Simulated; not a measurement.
System: SiS2, space group R3m, 3 atoms in the primitive cell, relaxed with r2SCAN+rVV10.

```xyz
3
Lattice="1.6133 0.9314 6.0099 -1.6133 0.9314 6.0099 0.0000 -1.8628 6.0099" Properties=species:S:1:pos:R:3 pbc="T T T"
Si    0.0000    0.0000    0.0000
S     0.0000    0.0000    7.4578
S     0.0000    0.0000    4.5620
```

Method: PBE, built-in PAW set, no spin polarisation, no spin-orbit coupling, 10×10×10 k mesh, 420 eV cutoff, Fermi-Dirac smearing of 0.02 eV.

What will the band structure look like? The path is Γ–T–H2|H0–L–Γ–S0|S2–F–Γ.

The material is gapped. The gap along this path is 0.23 eV and indirect, from the valence-band top at T to the conduction-band bottom at L; the smallest direct gap is 1.22 eV, at L. Points of the k mesh off the path narrow it to 0.09 eV. At Γ the top valence band lies only 0.09 eV lower. Two bands meet at the valence-band top at T: it is doubly degenerate (spin aside). The top valence band spans 1.9 eV and the lowest conduction band 2.5 eV. The direct gaps are 1.22 eV at L, 2.28 eV at T and 1.80 eV at F.

LDA, GGA and most meta-GGA functionals understate gaps. The cell was built by a generator and needn't be a form met in nature. In reduced coordinates of the cell that was run, L is (0.5, 0, 0) and F is (0.5, 0.5, 0).

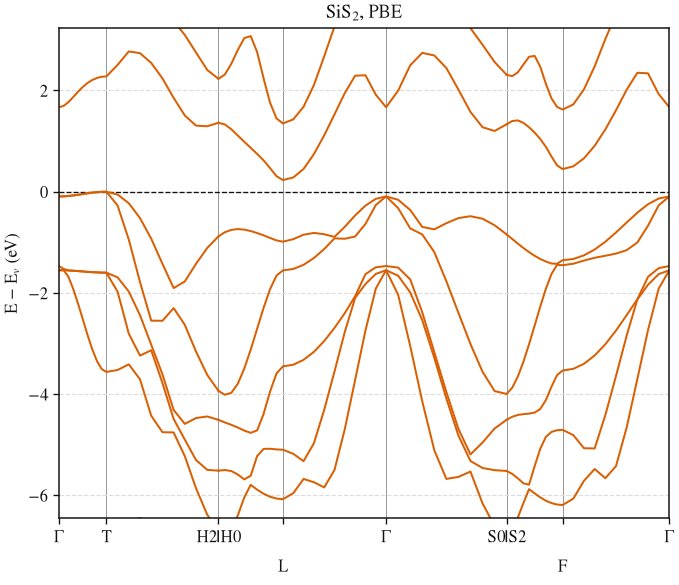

Band structure. Energies are counted from the top of the valence band.

Time and hardware: the PBE band structure behind this (3 atoms in its input) needed 15 s of wall time on 2 threads (processor not recorded). The command was `dft run input.yaml --threads 2 --pin off --max-ram 2211MiB --backend cpu --events-out ev --progress --plain --runs-dir out`. The program was a development build.
